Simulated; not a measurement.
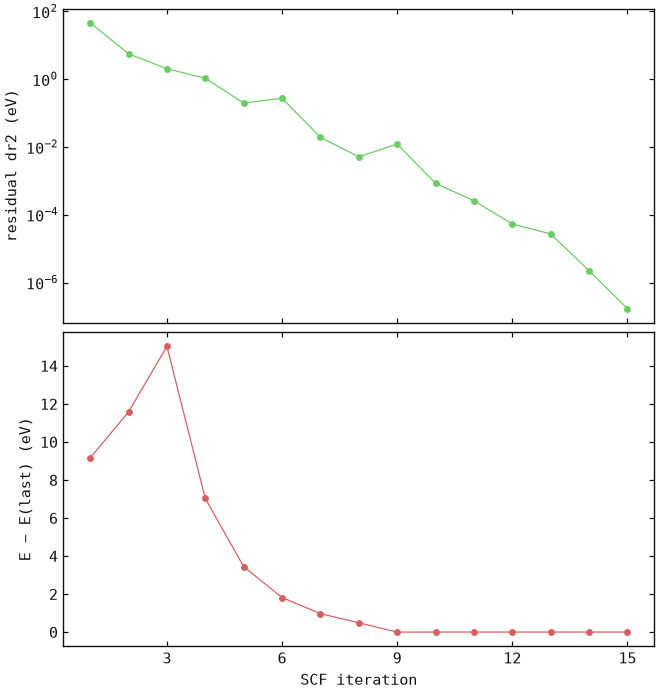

The plot shows the SCF iterations of a calculation: density residual dr2, Harris–Foulkes energy less its last value.

Gd2SeO2 (C2/m, 10 atoms in the cell); DFT PBE, spin-orbit coupling, plane waves, PAW; cutoff 420 eV, 8×4×4 k-mesh, Gaussian smearing of 0.05 eV.

Question: Did the calculation converge?

Answer: It did not finish: the time limit cut it off after 15 iterations. The residual is still falling at the last step (down to 1.7 × 10⁻⁷). The program keeps the magnetisation out of the quasi-Newton mixer until iteration 7 and then restarts the mixer with it.

Question: Read the residual at the first and at the last step drawn.

Answer: It starts near 50 and ends near 2 × 10⁻⁷ eV.

Timing: the PBE single point with spin-orbit coupling behind this was stopped at its time limit after 4.9 min of wall time on 4 threads of Arm Neoverse V1. Shared host; development build.
